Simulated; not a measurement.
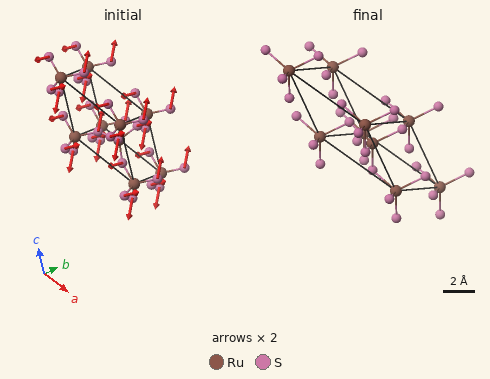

The structure of solid RuS2 (built on the SiO2-122 type type) before (left) and after (right) a relaxation, at one scale. The red arrows give the displacements (the part carried along by the change of the cell is left out), magnified 2 times.

Style: ball-and-stick. Shown: the cell of the calculation, slightly off an axis.

All numbers below come from an electronic-structure code, DFT, PBEsol, plane waves, PAW.

The input:
```yaml
crystal:
  lattice:
    - [-2.47283627, 2.47283627, 3.64909832]
    - [2.47283627, -2.47283627, 3.64909832]
    - [2.47283627, 2.47283627, -3.64909832]
  atoms:
    - { symbol: Ru, position: [0.0, 0.0, 0.0] }
    - { symbol: Ru, position: [0.75, 0.25, 0.5] }
    - { symbol: S, position: [0.375, 0.22178613, 0.34678613] }
    - { symbol: S, position: [0.97178613, 0.625, 0.84678613] }
    - { symbol: S, position: [0.77821387, 0.125, 0.15321387] }
    - { symbol: S, position: [0.875, 0.02821387, 0.65321387] }
kpoints:
  mp_grid: { grid: [6, 6, 6] }
hamiltonian:
  xc: pbesol
scf:
  occupations: { method: fermi_dirac, width: 0.03 }
relax:
  f_tol: 0.01
  cell: {}
  max_steps: 120
```

Run as
```bash
dft run input.yaml --threads 2 --pin off --max-ram 2211MiB --backend cpu --events-out ev --progress --plain --runs-dir out
```

Q: Describe what moved and what it gained.

A: Over 16 accepted moves (20 points after the start) the energy falls by 10645 meV per atom. Largest force component: 25 eV/Å at the start, 0.00081 eV/Å at the end. The pressure goes from 329.65 to 0.00 GPa. The line search rejected the trial step at point 14 of the run, counted from 0. At 3 points the geometry stayed and the basis and grid were re-selected for the new cell (energy shift of 19.8 meV per atom at most each time). The largest moves relative to the cell, 0.80 Å, are those of S3, S4, S5 and S6. S5 goes along [−1 0 −1]. Ru stays in place. Cell: a = b = c 5.054 → 6.155 Å (+21.8 %), α 121.4° → 132.7°, β 121.4° → 132.7°, γ 87.6° → 69.1°. Volume +38.3 %. Some distances before and after: S3–S4 2.616 → 3.566 Å, S3–S6 2.652 → 3.547 Å, Ru1–S3 1.609 → 2.180 Å. Among the angles between lasting bonds that change: Ru1–S3–Ru2 145.4° → 108.5°, S3–Ru1–S6 110.9° → 108.9°. The space group stays I-42d (No. 122).

The PBEsol relaxation behind this (6 atoms in its input) needed 78 s on 2 threads of Arm Neoverse V2, with a peak memory of 0.43 GiB. The host was shared, and the program was a development build.
